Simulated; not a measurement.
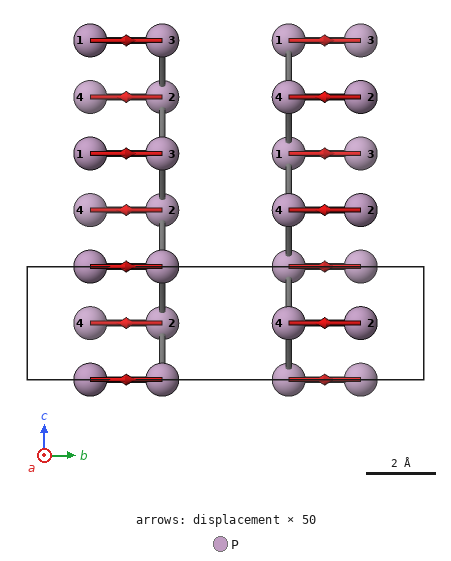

This is a relaxation of a crystal of P (a generated structure, set up in Cccm). The starting structure is drawn; red arrows show the displacements (the part carried along by the change of the cell is left out), 50 times their true length.

Style: ball-and-stick. Shown: the conventional cell (2 times the calculation's cell), repeated 1 × 1 × 3 with one cell outlined, along the a axis. Lengths and directions refer to the drawn axes.

Method: DFT PBE, scalar-relativistic, plane waves, PAW. Set-up: plane-wave cutoff 420 eV; k-point mesh 8 × 8 × 10; occupations gaussian; smearing width 0.01 eV; no spin polarisation; cell and atoms relaxed; force threshold 0.01 eV/Å; at most 80 steps.

### What happened in the run?

The largest moves relative to the cell, 0.027 Å, are those of P1, P2, P3 and P4. P3 goes along [−1 −3 0]. The drawn cell changes as follows: a 4.580 → 4.607 Å (+0.6 %), b 11.645 → 11.937 Å (+2.5 %), c 3.318 → 3.305 Å (−0.4 %); the volume changes by +2.7 %. The space group stays Cccm (No. 66). The energy falls by 1.6 meV per cell of the calculation in 7 accepted moves (9 points after the start). The largest force component goes from 0.025 to 0.0014 eV/Å. The pressure goes from −0.04 to 0.01 GPa. The line search rejected the trial step at point 5 of the run, counted from 0. The SCF was repeated once at an unchanged geometry on a basis and grid sized afresh for the cell, which shifted the energy by 0.4 meV per cell of the calculation at most.

The PBE cell relaxation behind this (4 atoms in its input) took 2 min of wall time on one thread of Arm Neoverse V1, with a peak memory of 0.44 GiB. The command was `dft run input.yaml --threads 1 --pin off --max-ram 2560MiB --backend cpu --events-out ev --progress --plain --runs-dir out`. The host was shared, and the program was a development build.
